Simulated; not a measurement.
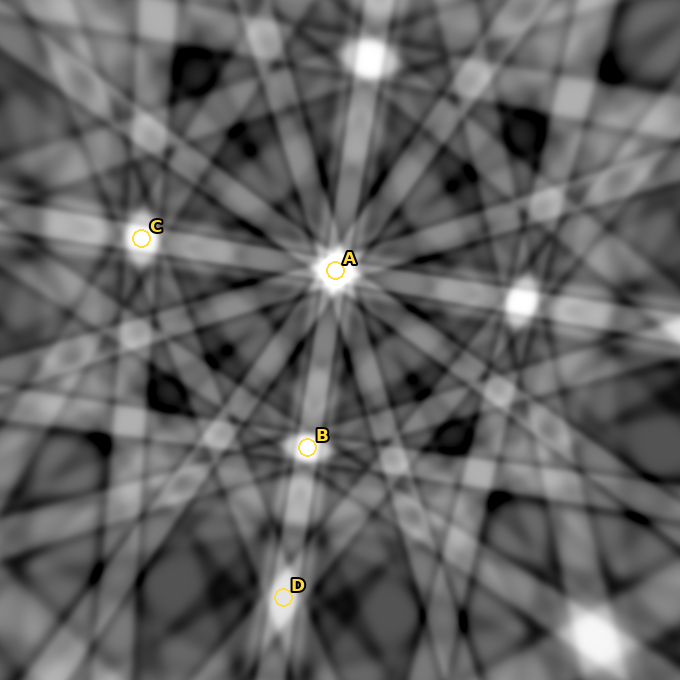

Simulated Kikuchi (electron backscatter) pattern at 10 kV: kinematic bands of width 2θ(Bragg) in gnomonic projection, seen from the camera side; the frame spans ±42° from its centre. Crystal: Cu, space group Pm-3n (No. 223), a = 4.53 Å. Structure: coordinates from a relaxation with DFT, PBEsol, plane waves (420 eV) with PAW, scalar-relativistic; the starting structure was generated, so it need not be a known form of this composition.

```
Cu
1.0
     4.52893    0.00000    0.00000
     0.00000    4.52893    0.00000
     0.00000    0.00000    4.52893
Cu
8
Direct
  0.00000 0.00000 0.00000
  0.50000 0.50000 0.50000
  0.25000 0.00000 0.50000
  0.75000 0.00000 0.50000
  0.50000 0.25000 0.00000
  0.50000 0.75000 0.00000
  0.00000 0.50000 0.25000
  0.00000 0.50000 0.75000
```

Pole A is [001] and pole B is [0-12].

**Index the poles C and D.**

C is [-102], 26.6° from A and 36.9° from B. D is [0-11], 45.0° from A and 18.4° from B.

**Which band joins A and B, and how wide is it?**

It comes from the planes common to both zones. The strongest order is 4 0 0 with d = 1.132 Å, so the band is 2θ = 6.2° wide (λ = 0.1220 Å). Other orders of the same planes (2 0 0) lie on the same centre line with other widths.

The PBEsol relaxation behind this (8 atoms in its input) took 16 s of wall time on 4 threads of Arm Neoverse V2, with a peak memory of 0.56 GiB. Command: `dft run input.yaml --threads 4 --pin off --max-ram 8192MiB --backend cpu --events-out ev --progress --plain --runs-dir out`. The host was shared, and the program was a development build.
